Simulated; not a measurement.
**MoS3: geometry relaxation (part 2 of 2)**

MoS3 (Pm-3m, 4 atoms in the cell); DFT PBE, scalar-relativistic, plane waves, PAW, no spin polarisation; cutoff 420 eV, 10×10×10 k-mesh, Gaussian smearing of 0.1 eV. The structure was made by swapping elements on the sites of another compound; it need not be a known phase. It belongs to a series of runs on one base structure; here: ReO3 type (Pm-3m, No. 221).

Geometry of the input (Å; fractional positions):
```
4.6160  0.0000  0.0000
0.0000  4.6160  0.0000
0.0000  0.0000  4.6160
Mo 0.0000  0.0000  0.0000
S  0.5000  0.0000  0.0000
S  0.0000  0.5000  0.0000
S  0.0000  0.0000  0.5000
```

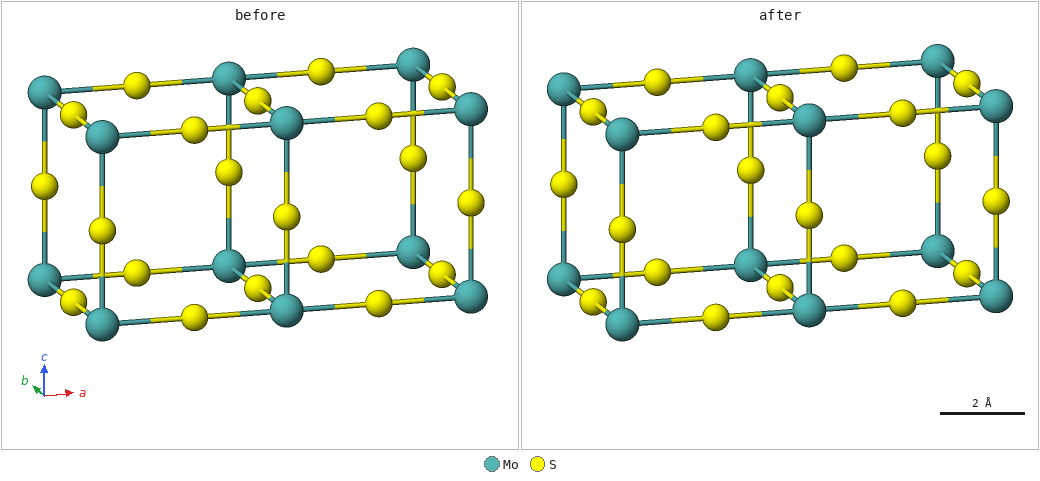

**Figure 1.** Before (left) and after (right) the relaxation, at one scale (ball-and-stick view of the cell of the calculation, repeated 2 × 1 × 1, seen slightly off an axis). Over 2 geometry steps the energy falls by 12.2 meV per atom. All forces vanish by symmetry, so only the cell relaxes. Pressure: 3.92 GPa at the start and −0.02 GPa at the end. The atoms keep their places relative to the cell (all moves are under 0.005 Å). Cell: a = b = c 4.616 → 4.681 Å (+1.4 %). Volume +4.3 %. Among the contacts that change: Mo1–S2 2.308 → 2.340 Å. The space group stays Pm-3m (No. 221). A last SCF at the same geometry on a re-selected plane-wave basis shifts the energy by −0.1 meV per atom. (Atoms are counted from 1 in the order of the input.)

```
basis re-selected at this cell: Δ(F+E_penalty+E_count) = -2.575e-4 eV, ΔP = -0.000 GPa vs the last step (what re-selecting the basis moved, of the pressure what is left beyond the Pulay correction that the steps carried, after the strain that the cell walked since its last selection, with what the two solves' SCF thresholds leave and, on support functions, any second-order correction that the steps lacked; it is no measure of the basis error at this ecutwfc). This SCF's stress stands 1.84e-2 GPa from its target on what of the cell is left free (relax.cell.stress_tol is 5.00e-2 GPa) and its largest allowed force component is 5.16e-31 eV/Å (relax.f_tol is 1.00e-2 eV/Å): within both
SCF converged after 7 iterations
Free energy (F): -7662.235615 eV
Harris-Foulkes:  -7662.235615 eV  (|F-HF|=0.00e0)
Internal energy: -7662.231564 eV  (E = F + TS)
E sigma→0 (E₀):  -7662.233590 eV
Entropy (-TS):   -0.004051 eV (-1.013 meV/atom)
Fermi energy:    4.986680 eV
--- Per-component energies (eV) ---
  E_band       = -310.767783
  E_kinetic    = 757.059234
  E_local      = -2506.625087  (includes V_loc(G=0)·N_el)
  E_nonlocal   = 226.509815
  E_hartree    = 928.415406
  E_xc         = -471.700512
  E_vxc        = -487.026410  (∫ρ·V_xc dr)
  E_paw        = -5001.223864  (= ΣΔE_a)
  E_vpaw       = -157.516166  (= ΣTr[D̂ρ^β])
  E_aug_tail   = 0.000040  (compensation charges beyond the density's cutoff)
  E_ewald      = -1594.666596
  E_smearing   = -0.004051  (= −TS)
  E_closure    = 0.000000  (closes the sum)
  Σ components = -7662.235615   (vs F -7662.235615, Δ=0.00e0)
--- Forces (eV/Å), atoms counted from 1 ---
  atom   1  Mo     0.00000000     0.00000000    -0.00000000
  atom   2  S      0.00000000    -0.00000000     0.00000000
  atom   3  S      0.00000000    -0.00000000    -0.00000000
  atom   4  S     -0.00000000    -0.00000000     0.00000000
  max |Σ_I F_I| component: 1.09e-30 eV/Å
--- Stress (GPa, compression-positive) ---
       -0.018377      -0.000000      -0.000000
       -0.000000      -0.018377       0.000000
       -0.000000       0.000000      -0.018377
  P = ⅓ Tr σ = -0.0184 GPa (-0.184 kbar)
--- Band table (eV; the first three rows and the last of 56) ---
  k-point 0: bands = ["-57.1268", "-31.2092", "-31.2092", "-31.2092", "-8.6306", "-7.2864", "-7.2864", "1.1931", "1.1931", "1.1931", "3.3428", "3.3428", "3.3428", "3.9301", "3.9301", "3.9301", "4.5564", "4.5564", "4.5564", "5.5038"]
  k-point 1: bands = ["-57.1268", "-31.2101", "-31.2091", "-31.2091", "-8.5916", "-7.2841", "-7.2738", "0.9975", "1.2058", "1.2058", "3.0133", "3.0133", "3.3456", "3.8881", "4.0336", "4.1656", "4.1656", "4.7173", "4.7173", "5.5064"]
  k-point 2: bands = ["-57.1268", "-31.2124", "-31.2091", "-31.2091", "-8.4879", "-7.2779", "-7.2368", "0.4942", "1.2453", "1.2453", "2.5534", "2.5534", "3.3529", "3.4306", "3.7820", "4.2937", "4.2937", "5.2288", "5.2288", "5.5126"]
  k-point 55: bands = ["-57.1263", "-31.2180", "-31.2180", "-31.2180", "-6.9943", "-6.9943", "-6.9943", "-1.2606", "-0.5262", "-0.5262", "0.2243", "0.2243", "0.2243", "5.3797", "5.3797", "5.3797", "6.5911", "6.5911", "6.5911", "9.8178"]
--- Relaxed structure (3 steps of the walk, 3 accepted, 1 SCFs on fresh bases) ---
  F+E_penalty+E_count = -7662.23561499 eV   max|allowed force component| = 5.156e-31 eV/Å   (the final SCF, on the basis selected at the relaxed cell)
  cell:  # Å, volume = 102.5490 Å³
    - [4.680696018283549, 1.2839532962581574e-34, 1.2839532962581572e-34]
    - [1.2839532962581574e-34, 4.680696018283549, 0.0]
    - [1.2839532962581572e-34, 0.0, 4.680696018283549]
  atoms:
    - { symbol: Mo, position: [2.444724081119645e-37, 1.0186350337610438e-38, 5.43272018032572e-38] }
    - { symbol: S, position: [0.5, -3.3954501115514304e-39, -5.432720180266626e-38] }
    - { symbol: S, position: [-8.14908027033312e-38, 0.5, -5.432720180246662e-38] }
    - { symbol: S, position: [-1.9014520631014177e-37, 4.312221643117419e-37, 0.5] }
```

Trajectory as extended XYZ (Å, eV, eV/Å), 4 frames, from step=1 to step=4
```
4
Lattice="4.6160 0.0000 0.0000 0.0000 4.6160 0.0000 0.0000 0.0000 4.6160" Properties=species:S:1:pos:R:3:forces:R:3 step=1 energy=-7662.18648 pressure_GPa=3.92
Mo    0.0000    0.0000    0.0000    0.0000   0.0000   0.0000
S     2.3080    0.0000    0.0000    0.0000   0.0000   0.0000
S     0.0000    2.3080    0.0000    0.0000   0.0000   0.0000
S     0.0000    0.0000    2.3080    0.0000   0.0000   0.0000
4
Lattice="4.6851 0.0000 0.0000 0.0000 4.6851 0.0000 0.0000 0.0000 4.6851" Properties=species:S:1:pos:R:3:forces:R:3 step=2 energy=-7662.23509 pressure_GPa=-0.26
Mo    0.0000    0.0000    0.0000    0.0000   0.0000   0.0000
S     2.3425    0.0000    0.0000    0.0000   0.0000   0.0000
S     0.0000    2.3425    0.0000    0.0000   0.0000   0.0000
S     0.0000    0.0000    2.3425    0.0000   0.0000   0.0000
4
Lattice="4.6807 0.0000 0.0000 0.0000 4.6807 0.0000 0.0000 0.0000 4.6807" Properties=species:S:1:pos:R:3:forces:R:3 step=3 energy=-7662.23536 pressure_GPa=-0.02
Mo    0.0000    0.0000    0.0000    0.0000   0.0000   0.0000
S     2.3403    0.0000    0.0000    0.0000   0.0000   0.0000
S     0.0000    2.3403    0.0000    0.0000   0.0000   0.0000
S     0.0000    0.0000    2.3403    0.0000   0.0000   0.0000
4
Lattice="4.6807 0.0000 0.0000 0.0000 4.6807 0.0000 0.0000 0.0000 4.6807" Properties=species:S:1:pos:R:3:forces:R:3 step=4 energy=-7662.23561 pressure_GPa=-0.02
Mo    0.0000    0.0000    0.0000    0.0000   0.0000   0.0000
S     2.3403    0.0000    0.0000    0.0000   0.0000   0.0000
S     0.0000    2.3403    0.0000    0.0000   0.0000   0.0000
S     0.0000    0.0000    2.3403    0.0000   0.0000   0.0000
```

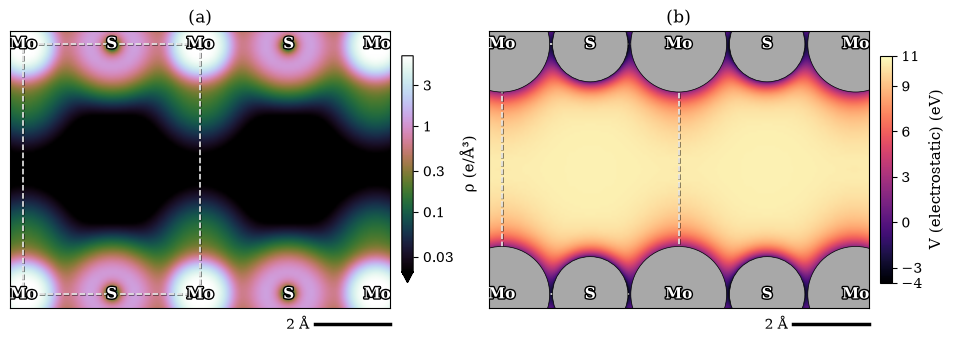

**Figure 2.** (a) valence electron density; (b) electrostatic potential (local pseudopotential plus Hartree) felt by an electron on the (101) plane of the conventional cell. Grey discs, where drawn, cover atomic cores. Mo–S (2.34 Å): ρ is about 0.62 e/Å³ halfway. The density dies away to nearly zero in the voids. Outside the cores the potential energy rises away from the atoms and is highest about 3.3 Å from the nearest atoms; outside the discs it spans about 14 eV, and its zero is arbitrary. The plotted fields are those of the smooth pseudo-waves, so they aren't physical inside the PAW spheres.

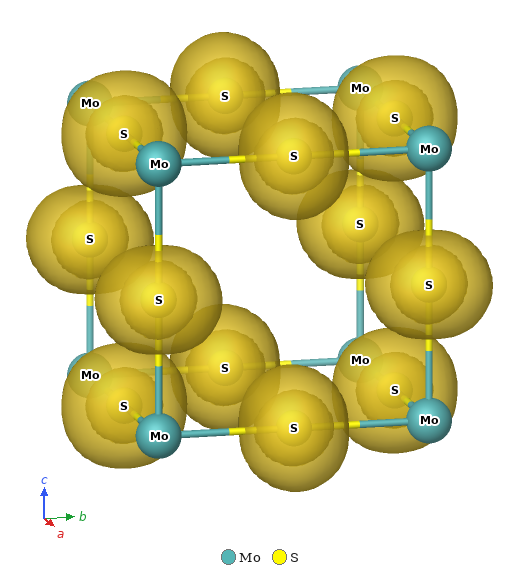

**Figure 3.** Isosurface of the electron localisation function at 0.8 (yellow), seen slightly off an axis. Only the valence region is drawn (cores and ρ < 0.01 e/Å³ removed). Sticks mark near contacts. The outline is the cell set on symmetry axes. Along the contacts the grid gives the following. Mo–S (2.34 Å): the ELF is about 0.35 at the midpoint.

Key numbers

- outcome: converged
- space group (tolerance 0.01 Å): Pm-3m (221)
- electrons treated: 32
- free energy: −7662.2356 eV
- Fermi energy: 4.987 eV
- gap on the k-point mesh: none (metallic)
- pressure: −0.02 GPa
- final volume: 102.55 Å³
- largest force (length of the vector) at the end: under 0.001 eV/Å
- final cell: a = 4.681 Å, b = 4.681 Å, c = 4.681 Å, α = 90.00°, β = 90.00°, γ = 90.00°
- wall time: 14 s
- peak memory: 0.44 GiB

Hardware used: one thread of Intel Xeon 6975P-C (Granite Rapids). The host was shared, and the program was a development build.
